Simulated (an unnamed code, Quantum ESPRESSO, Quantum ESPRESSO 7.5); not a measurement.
# Gate doping of honeycomb GaN, 1 layer

Aim: where the induced charge goes and how the bands change when honeycomb GaN, 1 layer is doped by a gate.

Main program and level: Quantum ESPRESSO 7.5; plane-wave DFT, PBE, GBRV ultrasoft pseudopotentials (geometry by the unnamed code with PAW datasets; geometry under PBE).

## Step 1: The starting structure

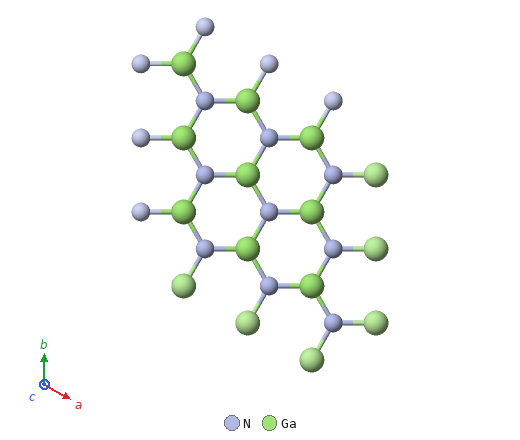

Start, viewed from above; nitrogen light blue, gallium green. 3×3×1 cells are drawn. Some periodic images of atoms are drawn too.

The cell holds 2 atoms: 1 N and 1 Ga. Cell: a = 3.210 Å, b = 3.210 Å, c = 22.000 Å, α = 90.0°, β = 90.0°, γ = 120.0°. It derives from GaN. Vacuum lies along c.

This sheet is a model structure: its symmetry is held, and its stability is not tested here.

## Step 2: Geometry from the unnamed code

A relaxation in the unnamed code fixes the structure of this slab for the runs on it.

The input, input.yaml:

```yaml
crystal:
  lattice:
    - [3.21, 0.0, 0.0]
    - [-1.605, 2.7799415461, 0.0]
    - [0.0, 0.0, 22.0]
  atoms:
    - { symbol: "N", position: [0.6666666667, 0.3333333333, 0.5] }
    - { symbol: Ga, position: [0.3333333333, 0.6666666667, 0.5] }
kpoints:
  mp_grid: { grid: [12, 12, 1] }
hamiltonian:
  xc: pbe
scf:
  occupations: { method: fermi_dirac, width: 0.05 }
  convergence: { dr2_threshold: 1.0e-08 }
efield:
  axis: 3
  dipole_correction: true
  ramp_position: 0.97
  ramp_width: 0.04
relax:
  f_tol: 0.01
  cell: { fix: [c, alpha, beta] }
output:
  write_potential: true
  write_density: true
  volumetric_format: npy
```

Launch:

```sh
> dft run input.yaml --threads 2 --pin off --max-ram 4096MiB --backend cpu --events-out ev --progress --plain --runs-dir out
```

Numbers of over 12 decimals in the logs are rounded to 6 here.

Log:

```text
Warning: relax.cell: scf.convergence.dr2_threshold = 1e-8 eV is looser than the 2e-10 eV advised for a relaxation that steers and ends on the stress (1e-10 eV for each atom of the cell: 2). What an SCF threshold leaves in a stress goes as its square root, and in the free energy as the threshold itself, and one threshold admits the most on a small cell: [figures from the program's tests cut] Set scf.convergence.dr2_threshold to 2e-10 eV or tighter. The threshold is an SCF's pass mark: one that does not reach it within its budget of iterations ends unconverged, or closes short of it on a stop that the run arms, and scf.convergence.dr2_threshold's page says what that costs each kind of run
Engine: dft, aarch64-unknown-linux-gnu
Pseudopotentials: kind: paw
Pseudopotential: N, paw, valence charge 5, recommended cutoff 420 eV (normal), N.paw
Pseudopotential: Ga, paw, valence charge 13, recommended cutoff 420 eV (normal), Ga.paw
Functional definition: PBE
  parameter kappa = 0.804
  parameter beta = 0.066725
  exchange = pbe_x(kappa = kappa, mu = beta*pi^2/3)
  correlation = pbe_c(beta = beta)
Crystal: 2 atoms, lattice volume = 196.319 Å³
Basis set: ecut = 420 eV, 3925 PW (Γ), exchange–correlation on 48×48×300 points (8 copies of the dense FFT grid, shifted against one another)
Bands: 13, of which v1, the nominal top of the filled ones, is band 9 counted from 1 (8 counted from 0)
Symmetry: 6 space group operations
k-points: 19 of 144 (time reversal used)
Non-local potential: N, projectors of the file, l = 0: 2, l = 1: 2, l = 2: 1
Non-local potential: Ga, projectors of the file, l = 0: 2, l = 1: 2, l = 2: 3, l = 3: 1
PAW form: soft (Blöchl's): semilocal exchange-correlation on the pseudo side does not see the compensation charge
PAW one-centre angular grid: N, 110 points (default); XC on 64 Gauss nodes
PAW one-centre angular grid: Ga, 590 points (default); XC on 64 Gauss nodes
Initial density: superposition of atomic densities (neutral atoms: chi_scale 0, normalization atom), corrected by the library's trained network
Initial wavefunctions: pseudopotential atomic-orbital guess
Functional: x = pbe(κ = 0.804, μ = 0.219515), c = pbe(β = 0.066725)
SCF iter   1: F=—  HF=-4167.205828 eV  |F-HF|=—  |Δ(HF+E_count)|=         —  Δρ=1.90e-3  dr2=5.92e-3  ethr=1.77e-3  p=-0.000 e·Å  D=-8.27e-7 V/Å  ΔV_dip=0.00 eV  dr2_dipole=5.44e-10  V_vac-E_F(+/−)=3.97/3.97 eV  ⟨swp⟩=6.3  Hψ=1525  notcnv=0
efield: sawtooth ramp at fractional position 0.9700 (set: `efield.ramp_position`, or a place that a band, a saddle search or an elastic batch's reference lends), width 0.0400; the density the first Hamiltonian is built on has a dipole p = -0.000 e·Å; the dipole correction subtracts the counter field D = -8.27e-7 V/Å, which shifts the + side's vacuum level by +0.00 eV against the − side's; the planar-averaged density in the ramp window peaks in size at 8.4e-6 e/Å³
preconditioner: auto → none  [insulator: Δε(μ)=2.102 eV  Ē_g=15.956 eV  σ=0.050 eV  W_gap=1.00  n_scr=12 (ndim 8)  ℏωp=11.2 eV  f_vac=0.808  D(μ)=0.00/eV (n_scr^D=0)  ε∞_Penn≈1.5]
SCF iter   2: F=—  HF=-4167.206407 eV  |F-HF|=—  |Δ(HF+E_count)|=   5.79e-4  Δρ=1.12e-3  dr2=2.41e-3  ethr=3.29e-5  p=0.000 e·Å  D=1.50e-5 V/Å  ΔV_dip=-0.00 eV  dr2_dipole=1.31e-9  V_vac-E_F(+/−)=4.14/4.14 eV  ⟨swp⟩=2.2  Hψ=618  notcnv=0
SCF iter   3: F=—  HF=-4167.206184 eV  |F-HF|=—  |Δ(HF+E_count)|=   2.22e-4  Δρ=4.23e-4  dr2=2.00e-4  ethr=1.34e-5  p=-0.000 e·Å  D=-1.51e-7 V/Å  ΔV_dip=0.00 eV  dr2_dipole=1.57e-12  V_vac-E_F(+/−)=4.12/4.12 eV  ⟨swp⟩=2.0  Hψ=362  notcnv=0
SCF iter   4: F=—  HF=-4167.206469 eV  |F-HF|=—  |Δ(HF+E_count)|=   2.85e-4  Δρ=5.09e-5  dr2=3.59e-6  ethr=1.11e-6  p=0.000 e·Å  D=6.32e-7 V/Å  ΔV_dip=-0.00 eV  dr2_dipole=5.74e-13  V_vac-E_F(+/−)=4.17/4.17 eV  ⟨swp⟩=2.0  Hψ=400  notcnv=0
SCF iter   5: F=—  HF=-4167.206457 eV  |F-HF|=—  |Δ(HF+E_count)|=   1.20e-5  Δρ=1.78e-5  dr2=3.87e-7  ethr=1.99e-8  p=0.000 e·Å  D=2.91e-9 V/Å  ΔV_dip=-0.00 eV  dr2_dipole=7.42e-13  V_vac-E_F(+/−)=4.18/4.18 eV  ⟨swp⟩=2.0  Hψ=463  notcnv=0
SCF iter   6: F=—  HF=-4167.206460 eV  |F-HF|=—  |Δ(HF+E_count)|=   2.68e-6  Δρ=4.12e-6  dr2=2.11e-8  ethr=2.15e-9  p=0.000 e·Å  D=7.50e-7 V/Å  ΔV_dip=-0.00 eV  dr2_dipole=8.54e-13  V_vac-E_F(+/−)=4.18/4.18 eV  ⟨swp⟩=2.0  Hψ=463  notcnv=0
SCF iter   7: F=-4167.206460 eV  HF=-4167.206460 eV  |F-HF|=2.89e-9  |Δ(HF+E_count)|=   7.71e-8  Δρ=1.27e-6  dr2=1.87e-9  ethr=5.56e-11  p=0.000 e·Å  D=2.09e-7 V/Å  ΔV_dip=-0.00 eV  dr2_dipole=1.78e-13  V_vac-E_F(+/−)=4.18/4.18 eV  ⟨swp⟩=8.5  Hψ=1491  notcnv=0
SCF 1 converged in 7 iterations: F = -4167.206460 eV  dr2 = 1.87e-9
  greatest PAW one-centre occupation: 0.996 electrons in one spin orbital (limit 2), on the Ga atom at site 1 (counted from 0), in its partial waves of l = 2
relax step   1: F+E_penalty+E_count = -4167.20646015 eV  Δ(F+E_penalty+E_count) = +0.000e0 eV  max|allowed force component| = 9.040e-7 eV/Å  Δτ_max = 0.0000 Å  P = +0.041 GPa  Ω = 196.319 Å³  fix = [c, alpha, beta]  reactions: c -0.000 GPa  (7 SCF iters, accepted)
Crystal: 2 atoms, lattice volume = 196.455 Å³
Initial density: handed on by an earlier stage of this run
Initial wavefunctions: those handed on with the density
iter 1 solved again at ethr=9.26e-8 eV; its pass at ethr=3.10e-3 eV (dr2=1.67e-5 eV) is discarded
SCF iter   1: F=—  HF=-4167.206482 eV  |F-HF|=—  |Δ(HF+E_count)|=         —  Δρ=8.14e-5  dr2=1.70e-5  ethr=9.26e-8  p=0.000 e·Å  D=2.09e-7 V/Å  ΔV_dip=-0.00 eV  dr2_dipole=3.25e-13  V_vac-E_F(+/−)=4.18/4.18 eV  ⟨swp⟩=2.3  Hψ=1610  notcnv=0
efield: sawtooth ramp at fractional position 0.9700 (set: `efield.ramp_position`, or a place that a band, a saddle search or an elastic batch's reference lends), width 0.0400; the density the first Hamiltonian is built on has a dipole p = 0.000 e·Å; the dipole correction subtracts the counter field D = 2.09e-7 V/Å, which shifts the + side's vacuum level by -0.00 eV against the − side's; the planar-averaged density in the ramp window peaks in size at 5.8e-6 e/Å³
preconditioner: auto → none  [insulator: Δε(μ)=2.157 eV  Ē_g=16.032 eV  σ=0.050 eV  W_gap=1.00  n_scr=12 (ndim 8)  ℏωp=11.2 eV  f_vac=0.806  D(μ)=0.00/eV (n_scr^D=0)  ε∞_Penn≈1.5]
SCF iter   2: F=—  HF=-4167.206469 eV  |F-HF|=—  |Δ(HF+E_count)|=   1.29e-5  Δρ=6.42e-5  dr2=7.55e-6  ethr=9.26e-8  p=0.000 e·Å  D=5.96e-7 V/Å  ΔV_dip=-0.00 eV  dr2_dipole=1.50e-13  V_vac-E_F(+/−)=4.18/4.18 eV  ⟨swp⟩=2.0  Hψ=418  notcnv=0
SCF iter   3: F=—  HF=-4167.206455 eV  |F-HF|=—  |Δ(HF+E_count)|=   1.40e-5  Δρ=1.08e-5  dr2=1.05e-7  ethr=4.20e-8  p=0.000 e·Å  D=4.37e-7 V/Å  ΔV_dip=-0.00 eV  dr2_dipole=3.89e-18  V_vac-E_F(+/−)=4.18/4.18 eV  ⟨swp⟩=2.1  Hψ=310  notcnv=0
SCF iter   4: F=-4167.206455 eV  HF=-4167.206455 eV  |F-HF|=8.88e-9  |Δ(HF+E_count)|=   3.78e-9  Δρ=1.95e-6  dr2=3.89e-9  ethr=5.56e-11  p=0.000 e·Å  D=4.29e-7 V/Å  ΔV_dip=-0.00 eV  dr2_dipole=1.28e-15  V_vac-E_F(+/−)=4.18/4.18 eV  ⟨swp⟩=8.7  Hψ=1533  notcnv=0
SCF 2 converged in 4 iterations: F = -4167.206455 eV  dr2 = 3.89e-9
relax step   2: F+E_penalty+E_count = -4167.20645503 eV  Δ(F+E_penalty+E_count) = +5.121e-6 eV  max|allowed force component| = 8.862e-7 eV/Å  Δτ_max = 0.0000 Å  P = +0.020 GPa  Ω = 196.455 Å³  energy of the carried Pulay correction = -4.457e-5 eV  fix = [c, alpha, beta]  reactions: c -0.000 GPa  (4 SCF iters, accepted)
Initial wavefunctions: pseudopotential atomic-orbital guess (no wavefunctions were taken with the density)
iter 1 solved again at ethr=3.44e-8 eV; its pass at ethr=3.10e-3 eV (dr2=6.19e-6 eV) is discarded
SCF iter   1: F=—  HF=-4167.206304 eV  |F-HF|=—  |Δ(HF+E_count)|=         —  Δρ=2.07e-5  dr2=2.65e-8  ethr=3.44e-8  p=0.000 e·Å  D=4.29e-7 V/Å  ΔV_dip=-0.00 eV  dr2_dipole=6.10e-21  V_vac-E_F(+/−)=4.18/4.18 eV  ⟨swp⟩=4.4  Hψ=2352  notcnv=0
efield: sawtooth ramp at fractional position 0.9700 (set: `efield.ramp_position`, or a place that a band, a saddle search or an elastic batch's reference lends), width 0.0400; the density the first Hamiltonian is built on has a dipole p = 0.000 e·Å; the dipole correction subtracts the counter field D = 4.29e-7 V/Å, which shifts the + side's vacuum level by -0.00 eV against the − side's; the planar-averaged density in the ramp window peaks in size at 5.8e-6 e/Å³
preconditioner: auto → none  [insulator: Δε(μ)=2.160 eV  Ē_g=16.003 eV  σ=0.050 eV  W_gap=1.00  n_scr=12 (ndim 8)  ℏωp=11.2 eV  f_vac=0.806  D(μ)=0.00/eV (n_scr^D=0)  ε∞_Penn≈1.5]
SCF iter   2: F=—  HF=-4167.206428 eV  |F-HF|=—  |Δ(HF+E_count)|=   1.24e-4  Δρ=1.05e-5  dr2=1.55e-8  ethr=1.47e-10  p=0.000 e·Å  D=4.29e-7 V/Å  ΔV_dip=-0.00 eV  dr2_dipole=1.35e-15  V_vac-E_F(+/−)=4.18/4.18 eV  ⟨swp⟩=3.0  Hψ=442  notcnv=0
iter 3 met the thresholds in force, and the SCF goes on: an eigenvalue changes by 115.47 meV, over its tolerance of 3.16 meV (output.eigenvalues, Limitations)
SCF iter   3: F=-4167.206501 eV  HF=-4167.206461 eV  |F-HF|=3.93e-5  |Δ(HF+E_count)|=   3.34e-5  Δρ=6.16e-6  dr2=3.36e-9  ethr=5.56e-11  p=0.000 e·Å  D=4.50e-7 V/Å  ΔV_dip=-0.00 eV  dr2_dipole=2.75e-16  V_vac-E_F(+/−)=4.18/4.18 eV  ⟨swp⟩=13.4  Hψ=1918  notcnv=0
iter 4 met the thresholds in force, and the SCF goes on: an eigenvalue changes by 63.58 meV, over its tolerance of 3.16 meV (output.eigenvalues, Limitations)
SCF iter   4: F=-4167.206501 eV  HF=-4167.206489 eV  |F-HF|=1.16e-5  |Δ(HF+E_count)|=   2.77e-5  Δρ=2.75e-6  dr2=5.05e-10  ethr=1.87e-11  p=0.000 e·Å  D=4.41e-7 V/Å  ΔV_dip=-0.00 eV  dr2_dipole=1.50e-16  V_vac-E_F(+/−)=4.18/4.18 eV  ⟨swp⟩=8.5  Hψ=1749  notcnv=0
Mixer restart at iter 4: flushing history
SCF iter   5: F=-4167.206501 eV  HF=-4167.206501 eV  |F-HF|=1.02e-9  |Δ(HF+E_count)|=   1.16e-5  Δρ=5.76e-7  dr2=3.81e-10  ethr=2.80e-12  p=0.000 e·Å  D=4.24e-7 V/Å  ΔV_dip=-0.00 eV  dr2_dipole=1.17e-15  V_vac-E_F(+/−)=4.18/4.18 eV  ⟨swp⟩=8.4  Hψ=1804  notcnv=0
SCF 3 converged in 5 iterations: F = -4167.206501 eV  dr2 = 3.81e-10
relax step   3: F+E_penalty+E_count = -4167.20650062 eV  Δ(F+E_penalty+E_count) = -4.560e-5 eV  max|allowed force component| = 8.992e-7 eV/Å  Δτ_max = 0.0000 Å  P = +0.021 GPa  Ω = 196.455 Å³  fix = [c, alpha, beta]  reactions: c -0.000 GPa  stress off target by 3.12e-2 GPa on what of the cell is left free  SCF on the basis re-selected at this cell (its energy is not comparable with the rows above)  (5 SCF iters)
basis re-selected at this cell: Δ(F+E_penalty+E_count) = -4.560e-5 eV, ΔP = +0.000 GPa vs the last step (what re-selecting the basis moved, of the pressure what is left beyond the Pulay correction that the steps carried, after the strain that the cell walked since its last selection, with what the two solves' SCF thresholds leave and, on support functions, any second-order correction that the steps lacked; it is no m [...]
WARN: The output density's exchange-correlation potential varies sharply where the density is thin. Do not read a vacuum level from v_tot or v_xc, or from such a field of the output density. On a cell that repeats whose density bears no net charge and no dipole along the vacuum's axis use v_es (v_loc + v_h of the components); under efield.dipole_correction with no amplitude use v_es + v_field, which holds any externa [...]
SCF converged after 5 iterations
an eigenvalue changed by more than its tolerance at an iteration that met the thresholds in force, so the SCF went on 2 times, its first undamped step at iteration 4: the last check found none over its tolerance
Free energy (F): -4167.206501 eV
Harris-Foulkes:  -4167.206501 eV  (|F-HF|=1.02e-9)
Internal energy: -4167.206501 eV  (E = F + TS)
E sigma→0 (E₀):  -4167.206501 eV
Fermi energy:    -2.481745 eV
Dipole field:    D = 0.000000 V/Å  (p = 0.000001 e·Å, saw-weighted, corrected)
Work function:   Φ+ = 4.1832 eV   Φ− = 4.1832 eV
Levels:          The Fermi level and band energies are counted from a zero that moves with the ramp; work functions are not
--- Per-component energies (eV) ---
  E_band       = -238.739306
  E_kinetic    = 244.538451
  E_local      = -12359.469512  (includes V_loc(G=0)·N_el)
  E_nonlocal   = 472.860822
  E_hartree    = 5984.878042
  E_xc         = -127.707140
  E_vxc        = -132.440932  (∫ρ·V_xc dr)
  E_paw        = -2118.370520  (= ΣΔE_a)
  E_vpaw       = -433.983190  (= ΣTr[D̂ρ^β])
  E_aug_tail   = -0.000033  (compensation charges beyond the density's cutoff)
  E_efield     = 0.000000  (sawtooth field / dipole correction)
  E_vefield    = -0.000002  (∫n·V_field dr)
  E_ewald      = 3736.063390
  E_smearing   = -0.000000  (= −TS)
  E_closure    = -0.000000  (closes the sum)
  Σ components = -4167.206501   (vs F -4167.206501, Δ=0.00e0)
--- Forces (eV/Å), atoms counted from 1 ---
  atom   1  N      0.00000000     0.00000000     0.00000083
  atom   2  Ga     0.00000000    -0.00000000    -0.00000096
  max |Σ_I F_I| component: 1.30e-7 eV/Å
--- Stress (GPa, compression-positive) ---
        0.031185       0.000000      -0.000000
        0.000000       0.031185       0.000000
       -0.000000       0.000000      -0.000154
  P = ⅓ Tr σ = 0.0207 GPa (0.207 kbar)
--- Band table (eV; the first three rows and the last of 19) ---
  k-point 0: bands = [... 5 lower, -16.0564, -6.1646, -3.8910, -3.8910, -1.4339, 1.1744, 1.5071, 1.9951]
  k-point 1: bands = [... 5 lower, -16.0190, -6.0549, -4.5163, -4.0326, -0.9745, 1.2695, 1.6717, 2.1504]
  k-point 2: bands = [... 5 lower, -15.9012, -5.7545, -5.7376, -4.3980, -0.1852, 1.5169, 2.1259, 2.5974]
  k-point 18: bands = [... 5 lower, -14.5242, -9.1435, -7.8400, -3.5933, 1.4786, 3.7930, 5.2829, 5.7498]
--- Relaxed structure (2 steps of the walk, 2 accepted, 1 SCFs on fresh bases) ---
  F+E_penalty+E_count = -4167.20650062 eV   max|allowed force component| = 8.992e-7 eV/Å   (the final SCF, on the basis selected at the relaxed cell)
  cell:  # Å, volume = 196.4554 Å³
    - [3.211111, 0, 0]
    - [-1.605556, 2.780904, 0]
    - [0, 0, 22.0]
  atoms:
    - { symbol: N, position: [0.666667, 0.333333, 0.500000] }
    - { symbol: Ga, position: [0.333333, 0.666667, 0.500000] }
```

Elapsed: 6.1 s, on 2 threads of Arm Neoverse V2, shared host; peak memory 0.4 GiB; 12 s of CPU time.

Little changed from the start: no atom moved by 0.005 Å and no cell edge by 0.1 %.

Numbers from this step:

* free energy: -4167.2065 eV
* Fermi energy: -2.482 eV
* gap by band count: 2.159 eV
* symmetry operations: 6
* dipole along the normal: 5.11e-7 e·Å
* vacuum level at the upper face over a Fermi level inside the gap: 4.183 eV
* vacuum level at the lower face over a Fermi level inside the gap: 4.183 eV

[end of part 1 of 7]

[Logs are printed without paths, hosts, clocks, repeated set-up lines and the standing remarks that a program may print on its own settings, such as how far it seeks lower states.]

[Hosts, paths, dates, database ids (printed as entryN), source tags and the programs' standing remarks are cut or masked in the printed files.]

[Maps of the electrostatic potential energy from the unnamed code leave out the sawtooth potential of an applied field or a dipole correction, so their vacuum need not be flat; planar profiles and work functions include it.]
